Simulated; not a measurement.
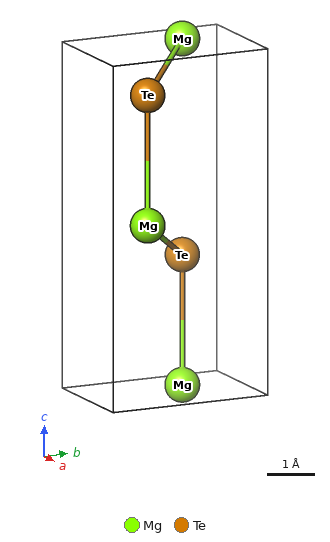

**Figure 1.** The structure as given in the input (ball-and-stick view of the cell of the calculation, seen slightly off an axis). An atom can appear more than once, as a periodic image. Near neighbours in the periodic cell (some may lie outside the picture): Mg has 4 Te at 2.80 Å; Te has 4 Mg at 2.80 Å.

# Band-structure calculation, with input and output: MgTe

- system: MgTe (P6₃mc, 4 atoms in the cell)
- method: DFT, PBE, plane waves, PAW, no spin polarisation

The structure was built on a prototype by a generator. The geometry comes from this level: r2SCAN.

### Input
```yaml
crystal:
  lattice:
    - [4.5776356442, 0.0, 0.0]
    - [-2.2888178221, 3.9643487572, 0.0]
    - [0.0, 0.0, 7.4550892655]
  atoms:
    - { symbol: Mg, position: [0.3333333333, 0.6666666667, -0.0006080517] }
    - { symbol: Mg, position: [0.6666666667, 0.3333333333, 0.4993919483] }
    - { symbol: Te, position: [0.3333333333, 0.6666666667, 0.3756080517] }
    - { symbol: Te, position: [0.6666666667, 0.3333333333, 0.8756080517] }
kpoints:
  mp_grid: { grid: [6, 6, 4] }
  band_path:
    path:
      - [[0.0, 0.0, 0.0], [0.5, -9.255884146114e-18, -5.266219686057e-19], [0.3333333333333, 0.3333333333333, -3.510813124038e-19], [0.0, 0.0, 0.0], [1.09518102263e-35, -7.551462000723e-36, 0.5], [0.5, -9.206223204038e-18, 0.5], [0.3333333333333, 0.3333333333333, 0.5], [1.09518102263e-35, -7.551462000723e-36, 0.5]]
      - [[0.5, -9.206223204038e-18, 0.5], [0.5, -9.255884146114e-18, -5.266219686057e-19]]
      - [[0.3333333333333, 0.3333333333333, 0.5], [0.3333333333333, 0.3333333333333, -3.510813124038e-19]]
    npoints: 10
hamiltonian:
  xc: pbe
scf:
  occupations: { method: fermi_dirac, width: 0.02 }
  n_extra_bands: 5
output:
  forces: true
  stress: true
  eigenvalues: true
  write_density: true
  write_potential: true
  elf: true
  volumetric_format: npy
```

Launched with:
```bash
dft run input.yaml --threads 2 --pin off --max-ram 2211MiB --backend cpu --events-out ev --progress --plain --runs-dir out
```

### What the program printed
```
scf.n_extra_bands = 5 over 26 filled bands (N_el = 52.0): the run solves 31 bands
Engine: dft, aarch64-unknown-linux-gnu
Pseudopotentials: kind: paw
Pseudopotential: Mg, paw, valence charge 10, recommended cutoff 420 eV (normal), Mg.paw
Pseudopotential: Te, paw, valence charge 16, recommended cutoff 420 eV (normal), Te.paw
Functional definition: PBE
  parameter kappa = 0.804
  parameter beta = 0.06672455060314922
  exchange = pbe_x(kappa = kappa, mu = beta*pi^2/3)
  correlation = pbe_c(beta = beta)
Crystal: 4 atoms, lattice volume = 135.290 Å³
Basis set: ecut = 420 eV, 2647 PW (Γ), exchange–correlation on 64×64×100 points (8 copies of the dense FFT grid, shifted against one another)
Bands: 31, of which v1, the nominal top of the filled ones, is band 26 counted from 1 (25 counted from 0)
Symmetry: 12 space group operations
Space group: P63mc (ITA 186), of the structure as read, at distance tolerance 5.1e-5 Å
k-points: 21 of 144 (time reversal used)
Non-local potential: Mg, projectors of the file, l = 0: 3, l = 1: 2, l = 2: 1
Non-local potential: Te, projectors of the file, l = 0: 2, l = 1: 2, l = 2: 2, l = 3: 2
PAW form: soft (Blöchl's): semilocal exchange-correlation on the pseudo side does not see the compensation charge
PAW one-centre angular grid: Mg, 110 points (default); XC on 64 Gauss nodes
PAW one-centre angular grid: Te, 590 points (default); XC on 64 Gauss nodes
Initial density: superposition of atomic densities (neutral atoms: chi_scale 0, normalization atom), corrected by the library's trained network
Initial wavefunctions: pseudopotential atomic-orbital guess
Functional: x = pbe(κ = 0.804, μ = 0.2195149727645171), c = pbe(β = 0.06672455060314922)
SCF iter   1: F=—  HF=-17811.047220 eV  |F-HF|=—  |Δ(HF+E_count)|=         —  Δρ=8.16e-4  dr2=1.75e-3  ethr=1.77e-3  ⟨swp⟩=8.4  Hψ=3113  notcnv=0
preconditioner: auto → Resta (q_TF=auto, 2.326 Å⁻¹)  ε∞=3.4  [insulator: Δε(μ)=2.450 eV  Ē_g=8.274 eV  σ=0.020 eV  W_gap=1.00  n_scr=34 (ndim 8)  ℏωp=12.8 eV  f_vac=0.110  D(μ)=0.00/eV (n_scr^D=0)  ε∞_Penn≈3.4]
SCF iter   2: F=—  HF=-17811.044562 eV  |F-HF|=—  |Δ(HF+E_count)|=   2.66e-3  Δρ=5.25e-4  dr2=8.21e-4  ethr=3.36e-6  ⟨swp⟩=2.8  Hψ=1400  notcnv=0  defer=18
SCF iter   3: F=—  HF=-17811.044474 eV  |F-HF|=—  |Δ(HF+E_count)|=   8.82e-5  Δρ=2.55e-4  dr2=7.55e-5  ethr=1.58e-6  ⟨swp⟩=2.0  Hψ=1211  notcnv=0  defer=18
SCF iter   4: F=—  HF=-17811.044417 eV  |F-HF|=—  |Δ(HF+E_count)|=   5.73e-5  Δρ=1.13e-4  dr2=1.84e-5  ethr=1.45e-7  ⟨swp⟩=2.0  Hψ=1130  notcnv=0  defer=18
SCF iter   5: F=—  HF=-17811.044414 eV  |F-HF|=—  |Δ(HF+E_count)|=   2.67e-6  Δρ=1.86e-5  dr2=8.02e-7  ethr=3.54e-8  ⟨swp⟩=2.0  Hψ=1176  notcnv=0  defer=18
SCF iter   6: F=-17811.044415 eV  HF=-17811.044415 eV  |F-HF|=1.98e-8  |Δ(HF+E_count)|=   1.02e-6  Δρ=6.78e-6  dr2=7.02e-8  ethr=1.92e-10  ⟨swp⟩=12.5  Hψ=5097  notcnv=0
SCF 1 converged in 6 iterations: F = -17811.044415 eV  dr2 = 7.02e-8
  greatest PAW one-centre occupation: 1.000 electrons in one spin orbital (limit 2), on the Mg atom at site 1 (counted from 0), in its partial waves of l = 0
```

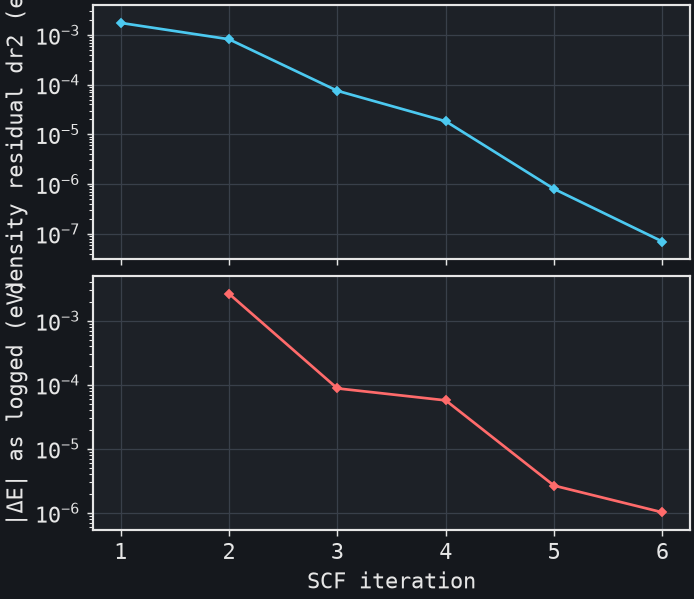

**Figure 2.** Convergence of the self-consistent field: density residual dr2 and size of the energy change against the SCF iteration. The residual falls at every step.

```
NSCF: frozen V_eff on 93 k-points
SCF converged after 6 iterations
Free energy (F): -17811.044415 eV
Harris-Foulkes:  -17811.044415 eV  (|F-HF|=1.98e-8)
Internal energy: -17811.044415 eV  (E = F + TS)
E sigma→0 (E₀):  -17811.044415 eV
Fermi energy:    5.546239 eV
--- Per-component energies (eV) ---
  E_band       = -1337.245609
  E_kinetic    = 512.671892
  E_local      = -6637.307245  (includes V_loc(G=0)·N_el)
  E_nonlocal   = -428.226130
  E_hartree    = 3159.179747
  E_xc         = -306.451479
  E_vxc        = -282.985430  (∫ρ·V_xc dr)
  E_paw        = -9911.607534  (= ΣΔE_a)
  E_vpaw       = -819.779425  (= ΣTr[D̂ρ^β])
  E_aug_tail   = -0.000355  (compensation charges beyond the density's cutoff)
  E_ewald      = -4199.303311
  E_smearing   = -0.000000  (= −TS)
  E_closure    = -0.000000  (closes the sum)
  Σ components = -17811.044415   (vs F -17811.044415, Δ=0.00e0)
--- Forces (eV/Å), atoms counted from 1 ---
  atom   1  Mg     0.00000000    -0.00000000    -0.00226281
  atom   2  Mg    -0.00000000     0.00000000    -0.00226281
  atom   3  Te    -0.00000000     0.00000000     0.00222776
  atom   4  Te     0.00000000    -0.00000000     0.00222776
  max |Σ_I F_I| component: 7.01e-5 eV/Å
--- Stress (GPa, compression-positive) ---
        0.696477      -0.000000      -0.000000
        0.000000       0.696477       0.000000
       -0.000000       0.000000       0.670119
  P = ⅓ Tr σ = 0.6877 GPa (6.877 kbar)
--- Band table (eV; the first three rows and the last of 21) ---
  k-point 0: bands = ["-70.8067", "-70.8067", "-37.5618", "-37.5616", "-37.5608", "-37.5608", "-37.5608", "-37.5608", "-30.7825", "-30.7823", "-30.7817", "-30.7817", "-30.7816", "-30.7816", "-30.7741", "-30.7741", "-30.7737", "-30.7737", "-5.8982", "-5.3023", "1.0880", "3.8262", "3.8262", "4.3021", "4.3021", "4.3050", "6.7666", "7.2951", "9.6048", "9.6048", "9.9642"]
  k-point 1: bands = ["-70.8067", "-70.8067", "-37.5617", "-37.5617", "-37.5608", "-37.5608", "-37.5608", "-37.5608", "-30.7824", "-30.7823", "-30.7817", "-30.7817", "-30.7816", "-30.7816", "-30.7741", "-30.7741", "-30.7738", "-30.7738", "-5.8225", "-5.4037", "1.4233", "3.5191", "3.8898", "3.8898", "4.2255", "4.2255", "7.4466", "7.4614", "9.6387", "9.6387", "9.7268"]
  k-point 2: bands = ["-70.8067", "-70.8067", "-37.5617", "-37.5617", "-37.5608", "-37.5608", "-37.5608", "-37.5608", "-30.7824", "-30.7824", "-30.7816", "-30.7816", "-30.7816", "-30.7816", "-30.7739", "-30.7739", "-30.7739", "-30.7739", "-5.6256", "-5.6256", "2.3219", "2.3219", "4.0512", "4.0512", "4.0512", "4.0512", "7.7685", "7.7685", "9.8596", "9.8596", "9.8596"]
  k-point 20: bands = ["-70.8067", "-70.8067", "-37.5617", "-37.5617", "-37.5609", "-37.5609", "-37.5609", "-37.5609", "-30.7822", "-30.7822", "-30.7816", "-30.7816", "-30.7815", "-30.7815", "-30.7738", "-30.7738", "-30.7738", "-30.7738", "-5.1581", "-5.1581", "1.3811", "1.3811", "2.3998", "2.3998", "3.6899", "3.6899", "8.2001", "8.2001", "9.4587", "9.4587", "10.8856"]
```

### File rho_z.tsv
```
# z_ang	rho[e/angstrom^3]
# format = dft-planar-average/11
# lattice	4.577635644	0.000000000	0.000000000
# lattice	-2.288817822	3.964348757	0.000000000
# lattice	0.000000000	0.000000000	7.455089265
# sites	4
# site	12	0.000000000	2.642899171	-0.004533080
# site	12	2.288817822	1.321449586	3.723011553
# site	52	0.000000000	2.642899171	2.800191554
# site	52	2.288817822	1.321449586	6.527736187
0.000000	8.471744e-1
0.149102	6.957650e-1
0.298204	4.240581e-1
0.447305	1.992187e-1
0.596407	9.034207e-2
0.745509	5.642386e-2
0.894611	4.712351e-2
1.043712	4.559272e-2
1.192814	4.890226e-2
1.341916	5.623739e-2
1.491018	6.803528e-2
1.640120	8.497745e-2
1.789221	1.082839e-1
1.938323	1.391182e-1
2.087425	1.906896e-1
2.236527	2.953078e-1
2.385629	4.660552e-1
2.534730	6.652770e-1
2.683832	8.199885e-1
2.832934	8.652629e-1
2.982036	7.861599e-1
3.131137	6.415380e-1
3.280239	5.557729e-1
3.429341	6.250533e-1
3.578443	7.866251e-1
3.727545	8.471744e-1
3.876646	6.957650e-1
4.025748	4.240581e-1
4.174850	1.992187e-1
4.323952	9.034207e-2
4.473054	5.642386e-2
4.622155	4.712351e-2
4.771257	4.559272e-2
4.920359	4.890226e-2
5.069461	5.623739e-2
5.218562	6.803528e-2
5.367664	8.497745e-2
5.516766	1.082839e-1
5.665868	1.391182e-1
5.814970	1.906896e-1
5.964071	2.953078e-1
6.113173	4.660552e-1
6.262275	6.652770e-1
6.411377	8.199885e-1
6.560479	8.652629e-1
6.709580	7.861599e-1
6.858682	6.415380e-1
7.007784	5.557729e-1
7.156886	6.250533e-1
7.305987	7.866251e-1
```

### File v_z.tsv
```
# z_ang	v_es[eV]	v_tot[eV]
# format = dft-planar-average/11
# xc	pbe
# density_cutoff_ev	1680
# datasets	Mg=:simpson_from_first_knot:soft	Te=:simpson_from_first_knot:soft
# lattice	4.577635644	0.000000000	0.000000000
# lattice	-2.288817822	3.964348757	0.000000000
# lattice	0.000000000	0.000000000	7.455089265
# sites	4
# site	12	0.000000000	2.642899171	-0.004533080
# site	12	2.288817822	1.321449586	3.723011553
# site	52	0.000000000	2.642899171	2.800191554
# site	52	2.288817822	1.321449586	6.527736187
0.000000	-9.386243e-1	-9.837594e0
0.149102	4.276886e-1	-7.907515e0
0.298204	2.079820e0	-5.603580e0
0.447305	3.802766e0	-3.168341e0
0.596407	5.315503e0	-9.718247e-1
0.745509	6.426872e0	6.680622e-1
0.894611	7.194273e0	1.676493e0
1.043712	7.760688e0	2.348403e0
1.192814	8.153317e0	2.734137e0
1.341916	8.348035e0	2.747417e0
1.491018	8.312758e0	2.439176e0
1.640120	7.997233e0	1.783449e0
1.789221	7.239557e0	5.929033e-1
1.938323	6.110274e0	-1.057314e0
2.087425	5.140389e0	-2.595077e0
2.236527	4.750821e0	-3.596635e0
2.385629	4.985128e0	-3.940963e0
2.534730	5.547162e0	-3.842178e0
2.683832	5.922961e0	-3.765276e0
2.832934	5.636778e0	-4.241451e0
2.982036	4.501001e0	-5.484987e0
3.131137	2.666678e0	-7.351598e0
3.280239	6.198053e-1	-9.314499e0
3.429341	-9.700395e-1	-1.066503e1
3.578443	-1.535965e0	-1.088113e1
3.727545	-9.386243e-1	-9.837594e0
3.876646	4.276886e-1	-7.907515e0
4.025748	2.079820e0	-5.603580e0
4.174850	3.802766e0	-3.168341e0
4.323952	5.315503e0	-9.718247e-1
4.473054	6.426872e0	6.680622e-1
4.622155	7.194273e0	1.676493e0
4.771257	7.760688e0	2.348403e0
4.920359	8.153317e0	2.734137e0
5.069461	8.348035e0	2.747417e0
5.218562	8.312758e0	2.439176e0
5.367664	7.997233e0	1.783449e0
5.516766	7.239557e0	5.929033e-1
5.665868	6.110274e0	-1.057314e0
5.814970	5.140389e0	-2.595077e0
5.964071	4.750821e0	-3.596635e0
6.113173	4.985128e0	-3.940963e0
6.262275	5.547162e0	-3.842178e0
6.411377	5.922961e0	-3.765276e0
6.560479	5.636778e0	-4.241451e0
6.709580	4.501001e0	-5.484987e0
6.858682	2.666678e0	-7.351598e0
7.007784	6.198053e-1	-9.314499e0
7.156886	-9.700395e-1	-1.066503e1
7.305987	-1.535965e0	-1.088113e1
```

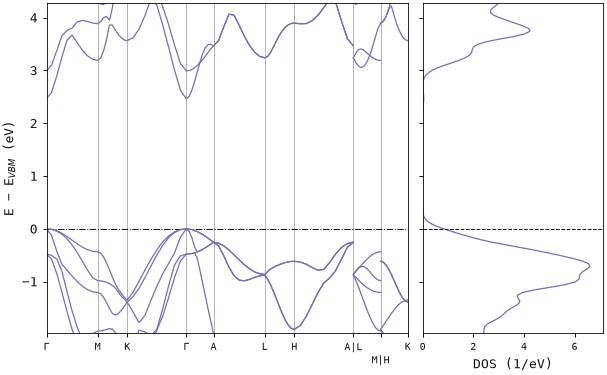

**Figure 3.** Band structure along Γ–M–K–Γ–A–L–H–A|L–M|H–K and density of states (the curve is built from the levels of the k mesh with Gaussians 0.3 eV wide, which also blur the band edges), with energies from the valence-band top. There is a gap of 2.46 eV on this path, direct, at Γ.

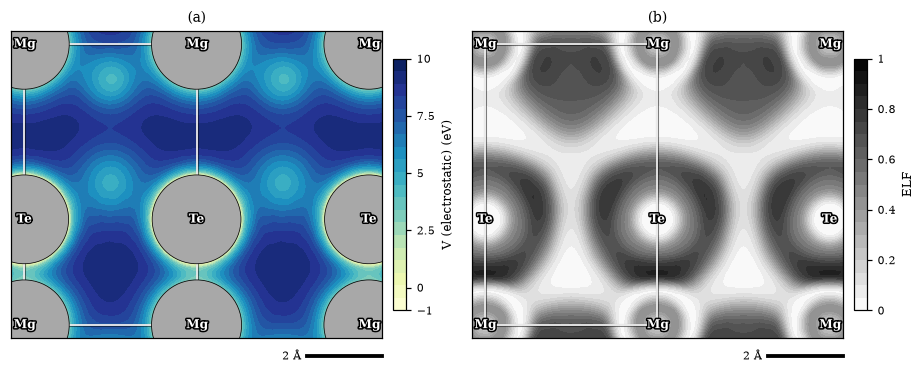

**Figure 4.** (a) electrostatic potential (local pseudopotential plus Hartree) felt by an electron; (b) electron localisation function on the (010) plane of the conventional cell. Grey discs, where drawn, cover atomic cores. Mg–Te (2.80 Å): the ELF is about 0.85 at the midpoint. Outside the cores the potential energy rises away from the atoms and is highest about 2.6 Å from the nearest atoms; outside the discs it spans about 10 eV, and its zero is arbitrary. The plotted fields are those of the smooth pseudo-waves, so they aren't physical inside the PAW spheres.

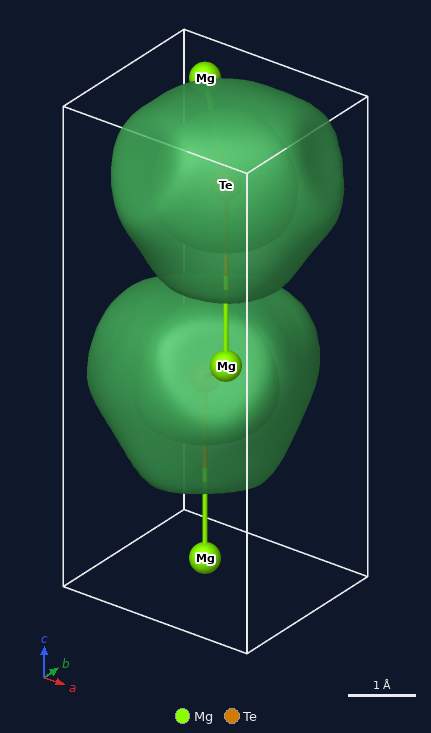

**Figure 5.** Isosurface of the ELF at 0.6 (green), seen slightly off an axis. Core shells and regions of very low density are left out. Sticks mark near contacts. The outline is the cell set on symmetry axes. Profiles from the grid: Mg–Te (2.80 Å): the ELF is about 0.85 at the midpoint.

### Results in brief

| quantity | value |
| --- | --- |
| outcome | converged |
| space group (tolerance 0.01 Å) | P6₃mc (186) |
| electrons treated | 52 |
| free energy | −17811.0444 eV |
| Fermi energy | 5.546 eV |
| gap on the k-point mesh | 2.46 eV |
| pressure | 0.69 GPa |
| largest force (length of the vector) | 0.002 eV/Å |
| hardware | 2 threads of Arm Neoverse V1, 24 GiB of memory available, shared host |
| wall time | 15 s (CPU time 31 s) |
| peak memory | 0.49 GiB |

### Notes

Spin-orbit coupling is left out, which matters for Te.
